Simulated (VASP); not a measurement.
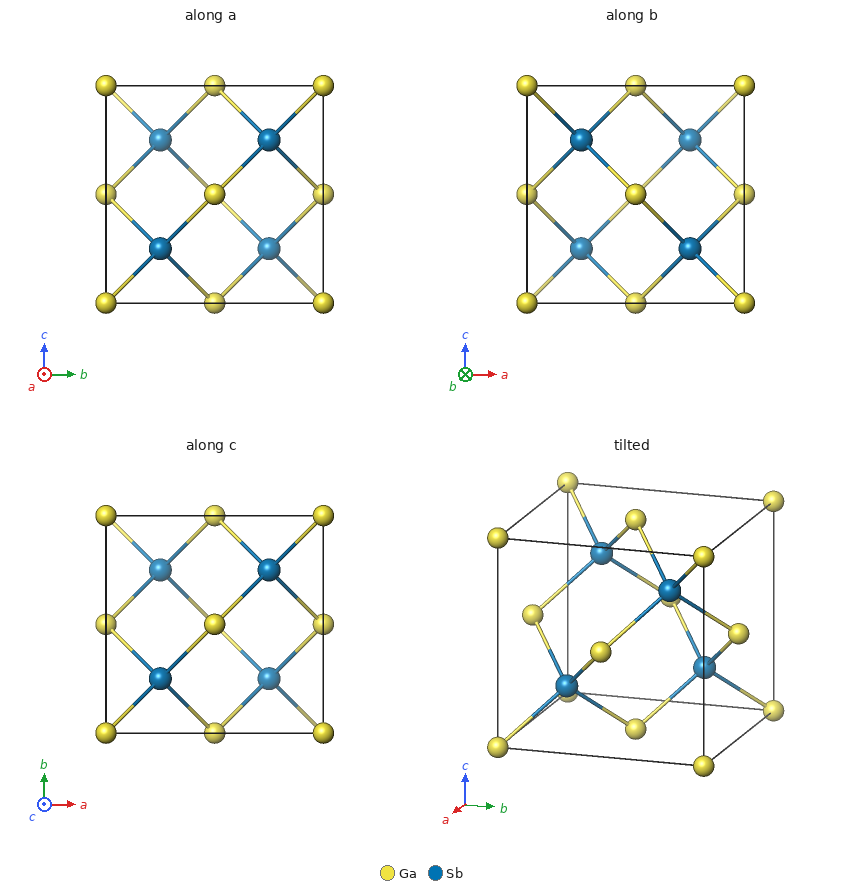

An orthographic ball-and-stick view of the structure, along the a axis, along the b axis, along the c axis and slightly off an axis. Atoms at the boundary of the conventional unit cell (the box) are drawn once for each face, edge or corner they touch.

Lattice parameters: a = 6.1318 Å, b = 6.1318 Å, c = 6.1318 Å, α = 90.000°, β = 90.000°, γ = 90.000°.

Q: Record the structure as a CIF in P1 with every atom of the cell.

A:
```cif
data_structure
_symmetry_space_group_name_H-M 'P 1'
_symmetry_Int_Tables_number 1
_cell_length_a 6.1318
_cell_length_b 6.1318
_cell_length_c 6.1318
_cell_angle_alpha 90.000
_cell_angle_beta 90.000
_cell_angle_gamma 90.000
_cell_volume 230.54
loop_
_atom_site_label
_atom_site_type_symbol
_atom_site_fract_x
_atom_site_fract_y
_atom_site_fract_z
_atom_site_occupancy
Ga1 Ga 0.0000 0.0000 0.0000 1
Sb1 Sb 0.2500 0.2500 0.7500 1
Ga2 Ga 0.0000 0.5000 0.5000 1
Sb2 Sb 0.2500 0.7500 0.2500 1
Ga3 Ga 0.5000 0.0000 0.5000 1
Sb3 Sb 0.7500 0.2500 0.2500 1
Ga4 Ga 0.5000 0.5000 0.0000 1
Sb4 Sb 0.7500 0.7500 0.7500 1
```

The model was built from a structure type filled with these elements by a generator (whether the compound takes this form wasn't checked). Earlier steps of the study may have refined or changed the cell and positions. A calculation with VASP used it as input.
